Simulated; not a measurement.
# Run report: HgF₂, geometry relaxation (part 1 of 2)

System: HgF₂ (3 atoms in the cell).
Method: DFT, r2SCAN+rVV10, plane waves, PAW, no spin polarisation.

The structure was built on a prototype by a generator. The geometry comes from this level: PBEsol. Figures and captions count atoms from 1; the log counts them from 0 in places.

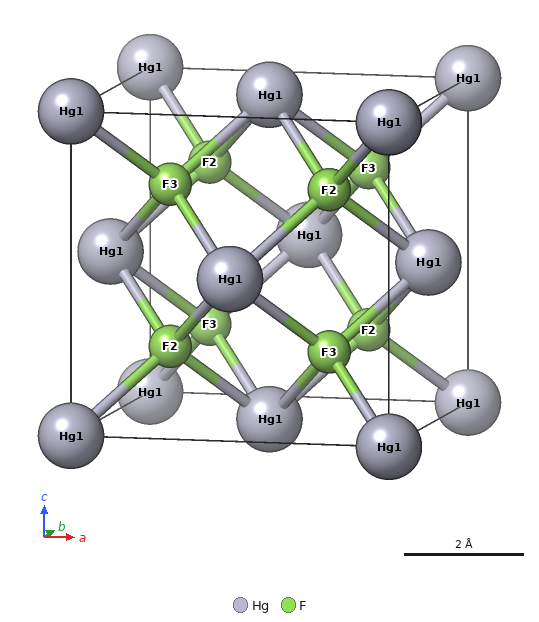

Figure 1. The input geometry (ball-and-stick view of the cell 4 times as large as that of the calculation, set on its symmetry axes, seen slightly off an axis; atoms are numbered from 1 in the order of the input). Near neighbours in the crystal (not all of them lie inside the picture): Hg has 8 F at 2.40 Å; F has 4 Hg at 2.40 Å.

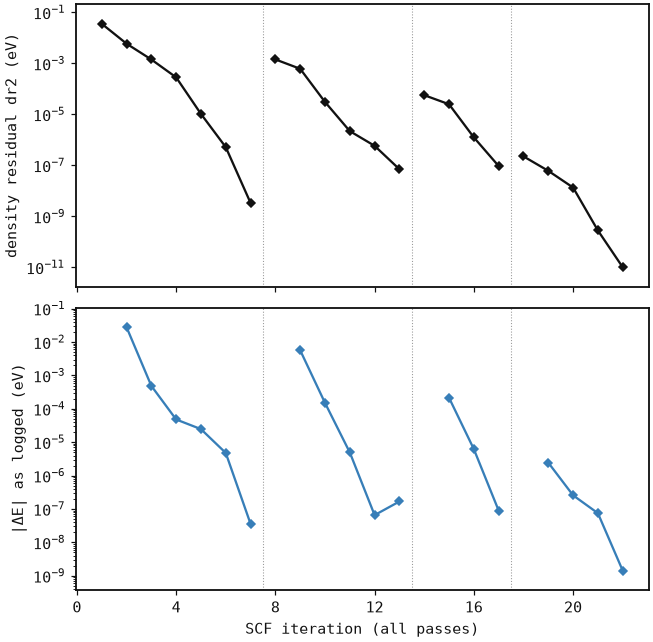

Figure 2. Convergence of the self-consistent field: density residual dr2 and size of the energy change against the SCF iteration. The dotted lines part the SCF passes of the relaxation: geometry steps, rejected trials and re-solves on a re-selected basis. The passes take 7, 6, 4 and 5 iterations.

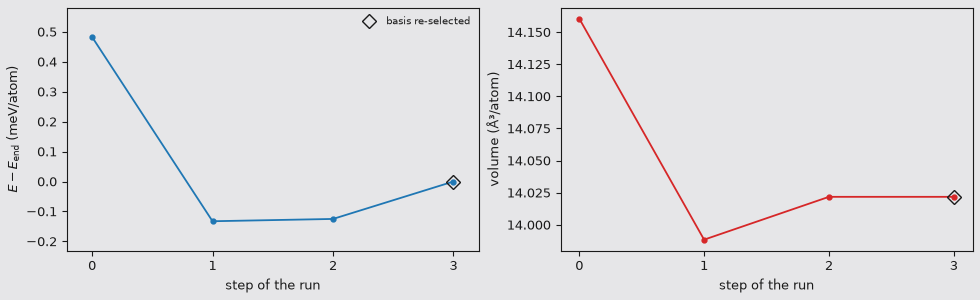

Figure 3. Progress of the relaxation, step by step (the first geometry is step 0 here and step 1 in the log). Over 2 geometry steps the energy falls by 0.6 meV per atom. All forces vanish by symmetry, so only the cell relaxes. The pressure goes from −1.06 to 0.00 GPa. The atoms keep their places relative to the cell (all moves are under 0.005 Å). A last SCF at the same geometry on a re-selected plane-wave basis shifts the energy by +0.1 meV per atom.

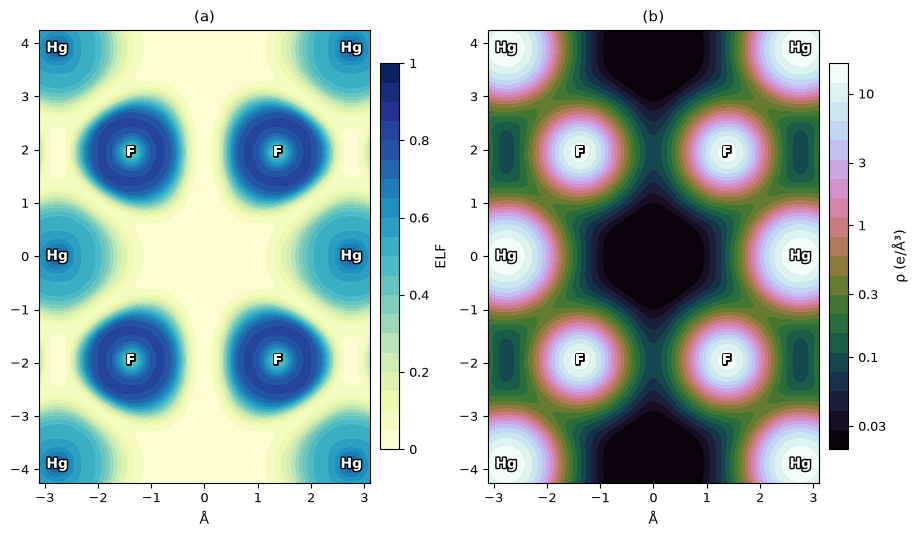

Figure 4. (a) ELF; (b) valence charge density (pseudo) on the (101) plane of the conventional cell. The section cuts through Hg and F sites. Hg–F (2.39 Å): ρ at the midpoint is about 0.35 e/Å³; the ELF is about 0.10 at the midpoint, which marks a largely ionic contact. Away from the nuclei the density in this plane falls to 0.007 e/Å³ at its lowest. The strong features right at Hg lie inside the PAW spheres (semicore, d or f shells) and say nothing about bonding. The fields are those of the smooth PAW valence density.

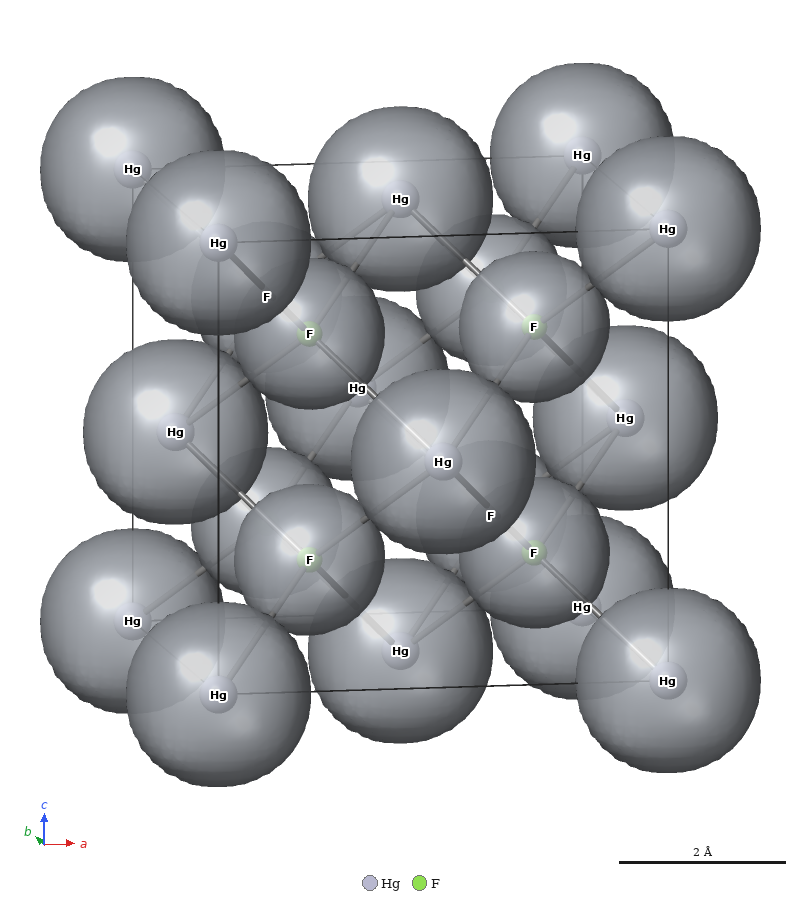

Figure 5. Isosurface of the valence electron density at 0.4 e/Å³ (grey), seen slightly off an axis. Sticks mark near contacts. The outline is the cell set on symmetry axes. At this value the density breaks into separate islands; it holds about 90 % of the electrons treated as valence (semicore included). It is pinched off along the Hg–F (2.39 Å) contacts. On the grid the lowest density along these lines, outside the cores, is 0.31 e/Å³ (Hg–F, 2.39 Å).

The input that produced these results follows, with the program's output.

Input file
```yaml
crystal:
  lattice:
    - [0.0, 2.7694331748, 2.7694331748]
    - [2.7694331748, 0.0, 2.7694331748]
    - [2.7694331748, 2.7694331748, 0.0]
  atoms:
    - { symbol: Hg, position: [0.0, 0.0, 0.0] }
    - { symbol: F, position: [0.25, 0.25, 0.25] }
    - { symbol: F, position: [0.75, 0.75, 0.75] }
kpoints:
  mp_grid: { grid: [8, 8, 8] }
hamiltonian:
  xc: r2scan
  dispersion: rvv10
scf:
  occupations: { method: fermi_dirac, width: 0.03 }
relax:
  f_tol: 0.01
  cell: {}
  max_steps: 120
output:
  write_density: true
  write_potential: true
  elf: true
  volumetric_format: npy
```

Launch command:
```bash
dft run input.yaml --threads 2 --pin off --max-ram 2211MiB --backend cpu --events-out ev --progress --plain --runs-dir out
```

The program's output
```
Engine: dft, x86_64-unknown-linux-gnu
Pseudopotentials: kind: paw
Pseudopotential: Hg, paw, valence charge 20, recommended cutoff 500 eV (meta_gga), Hg.paw
Pseudopotential: F, paw, valence charge 7, recommended cutoff 500 eV (meta_gga), F.paw
Functional definition: r2SCAN+rVV10
  parameter k0 = 0.174
  parameter k1 = 0.065
  parameter a1 = 4.9479
  exchange = r2scan_x(k0 = k0, k1 = k1, a1 = a1)
  correlation = r2scan_c + rvv10(11.95, 0.0093)
Crystal: 3 atoms, lattice volume = 42.482 Å³
Basis set: ecut = 500 eV, 1067 PW (Γ), exchange–correlation on 128×128×128 points (64 copies of the dense FFT grid, shifted against one another)
Bands: 21, of which v1, the nominal top of the filled ones, is band 17 counted from 1 (16 counted from 0)
Symmetry: 48 space group operations
Space group: Fm-3m (ITA 225), of the structure as read, at distance tolerance 3.5e-5 Å
k-points: 29 of 512
Non-local potential: Hg, projectors of the file, l = 0: 3, l = 1: 2, l = 2: 2, l = 3: 1
Non-local potential: F, projectors of the file, l = 0: 2, l = 1: 2, l = 2: 1
PAW form: soft (Blöchl's): semilocal exchange-correlation on the pseudo side does not see the compensation charge
rVV10 density: all electrons in the spheres
PAW frozen core: Hg, regenerated for the run's functional (the file was generated under x = pbe(κ = 0.804, μ = 0.2195149727645171), c = pbe(β = 0.06672455060314922))
PAW frozen core: F, regenerated for the run's functional (the file was generated under x = pbe(κ = 0.804, μ = 0.2195149727645171), c = pbe(β = 0.06672455060314922))
PAW one-centre angular grid: Hg, 590 points (default); XC on 160 Gauss nodes
PAW one-centre angular grid: F, 302 points (default); XC on 160 Gauss nodes
Initial density: superposition of atomic densities (neutral atoms: chi_scale 0, normalization atom), corrected by the library's trained network
Initial wavefunctions: pseudopotential atomic-orbital guess
Functional: x = r2scan, c = r2scan + rvv10(b = 11.95, C = 0.0093); τ floored in thin density (d = 2e-4 eV/Å³)
SCF iter   1: F=—  HF=-15442.493715 eV  |F-HF|=—  |Δ(HF+E_count)|=         —  Δρ=1.12e-2  dr2=3.61e-2  dr2_τ=1.13e-1  ethr=1.77e-3  ⟨swp⟩=5.5  Hψ=2594  notcnv=0
preconditioner: auto → none  [insulator: Δε(μ)=1.523 eV  Ē_g=15.965 eV  σ=0.030 eV  W_gap=1.00  n_scr=14 (ndim 8)  ℏωp=29.0 eV  f_vac=0.143  D(μ)=0.00/eV (n_scr^D=0)  ε∞_Penn≈4.3]
SCF iter   2: F=—  HF=-15442.521841 eV  |F-HF|=—  |Δ(HF+E_count)|=   2.81e-2  Δρ=6.68e-3  dr2=5.98e-3  dr2_τ=2.03e-3  ethr=1.06e-4  ⟨swp⟩=2.7  Hψ=1355  notcnv=0
SCF iter   3: F=—  HF=-15442.521353 eV  |F-HF|=—  |Δ(HF+E_count)|=   4.88e-4  Δρ=2.66e-3  dr2=1.43e-3  dr2_τ=3.50e-4  ethr=1.76e-5  ⟨swp⟩=2.0  Hψ=1088  notcnv=0
SCF iter   4: F=—  HF=-15442.521305 eV  |F-HF|=—  |Δ(HF+E_count)|=   4.81e-5  Δρ=1.19e-3  dr2=2.85e-4  dr2_τ=5.07e-5  ethr=4.21e-6  ⟨swp⟩=2.1  Hψ=796  notcnv=0
SCF iter   5: F=—  HF=-15442.521280 eV  |F-HF|=—  |Δ(HF+E_count)|=   2.47e-5  Δρ=2.40e-4  dr2=1.05e-5  dr2_τ=2.64e-6  ethr=8.39e-7  ⟨swp⟩=2.7  Hψ=1136  notcnv=0
SCF iter   6: F=—  HF=-15442.521285 eV  |F-HF|=—  |Δ(HF+E_count)|=   4.78e-6  Δρ=4.43e-5  dr2=5.22e-7  dr2_τ=6.16e-8  ethr=3.08e-8  ⟨swp⟩=2.3  Hψ=1115  notcnv=0
SCF iter   7: F=-15442.521285 eV  HF=-15442.521285 eV  |F-HF|=6.84e-10  |Δ(HF+E_count)|=   3.58e-8  Δρ=3.53e-6  dr2=3.38e-9  dr2_τ=4.55e-10  ethr=2.94e-10  ⟨swp⟩=7.1  Hψ=3395  notcnv=0
SCF 1 converged in 7 iterations: F = -15442.521285 eV  dr2 = 3.38e-9
  greatest PAW one-centre occupation: 1.002 electrons in one spin orbital (limit 2), on the Hg atom at site 0 (counted from 0), in its partial waves of l = 1
relax step   1: F+E_penalty+E_count = -15442.52128480 eV  Δ(F+E_penalty+E_count) = +0.000e0 eV  max|allowed force component| = 3.855e-18 eV/Å  Δτ_max = 0.0000 Å  P = -1.063 GPa  Ω = 42.482 Å³  (7 SCF iters, dr2 threshold 1.00e-7 eV, accepted)
Crystal: 3 atoms, lattice volume = 41.965 Å³
rVV10 density: all electrons in the spheres
Initial density: handed on by an earlier stage of this run
Initial wavefunctions: those handed on with the density
iter 1 solved again at ethr=4.74e-6 eV; its pass at ethr=3.10e-3 eV (dr2=1.61e-3 eV) is discarded
SCF iter   1: F=—  HF=-15442.517595 eV  |F-HF|=—  |Δ(HF+E_count)|=         —  Δρ=1.56e-3  dr2=1.44e-3  dr2_τ=6.92e-3  ethr=4.74e-6  ⟨swp⟩=1.4  Hψ=3063  notcnv=0
preconditioner: auto → none  [insulator: Δε(μ)=1.425 eV  Ē_g=15.960 eV  σ=0.030 eV  W_gap=1.00  n_scr=14 (ndim 8)  ℏωp=29.2 eV  f_vac=0.137  D(μ)=0.00/eV (n_scr^D=0)  ε∞_Penn≈4.4]
SCF iter   2: F=—  HF=-15442.523278 eV  |F-HF|=—  |Δ(HF+E_count)|=   5.68e-3  Δρ=1.60e-3  dr2=6.17e-4  dr2_τ=1.15e-4  ethr=4.23e-6  ⟨swp⟩=2.1  Hψ=1103  notcnv=0
SCF iter   3: F=—  HF=-15442.523127 eV  |F-HF|=—  |Δ(HF+E_count)|=   1.51e-4  Δρ=3.82e-4  dr2=3.09e-5  dr2_τ=7.76e-6  ethr=1.81e-6  ⟨swp⟩=2.2  Hψ=878  notcnv=0
SCF iter   4: F=—  HF=-15442.523132 eV  |F-HF|=—  |Δ(HF+E_count)|=   4.95e-6  Δρ=1.14e-4  dr2=2.22e-6  dr2_τ=4.04e-7  ethr=9.09e-8  ⟨swp⟩=2.8  Hψ=1159  notcnv=0
SCF iter   5: F=—  HF=-15442.523132 eV  |F-HF|=—  |Δ(HF+E_count)|=   6.56e-8  Δρ=4.47e-5  dr2=5.88e-7  dr2_τ=4.50e-8  ethr=8.82e-10  ⟨swp⟩=8.0  Hψ=3801  notcnv=0
SCF iter   6: F=-15442.523131 eV  HF=-15442.523131 eV  |F-HF|=5.00e-8  |Δ(HF+E_count)|=   1.68e-7  Δρ=1.47e-5  dr2=7.10e-8  dr2_τ=2.50e-9  ethr=8.82e-10  ⟨swp⟩=7.1  Hψ=3381  notcnv=0
SCF 2 converged in 6 iterations: F = -15442.523131 eV  dr2 = 7.10e-8
relax step   2: F+E_penalty+E_count = -15442.52313138 eV  Δ(F+E_penalty+E_count) = -1.847e-3 eV  max|allowed force component| = 1.773e-17 eV/Å  Δτ_max = 0.0000 Å  P = +0.259 GPa  Ω = 41.965 Å³  energy of the carried Pulay correction = +5.224e-4 eV  (6 SCF iters, dr2 threshold 3.00e-7 eV, accepted)
Crystal: 3 atoms, lattice volume = 42.065 Å³
rVV10 density: all electrons in the spheres
iter 1 solved again at ethr=2.02e-7 eV; its pass at ethr=3.10e-3 eV (dr2=6.88e-5 eV) is discarded
```

Cost: the r2SCAN+rVV10 relaxation behind this (3 atoms in its input) took 21 s of wall time on 2 threads of AMD EPYC (Zen 3), with a peak memory of 0.51 GiB. The host was shared, and the program was a development build.
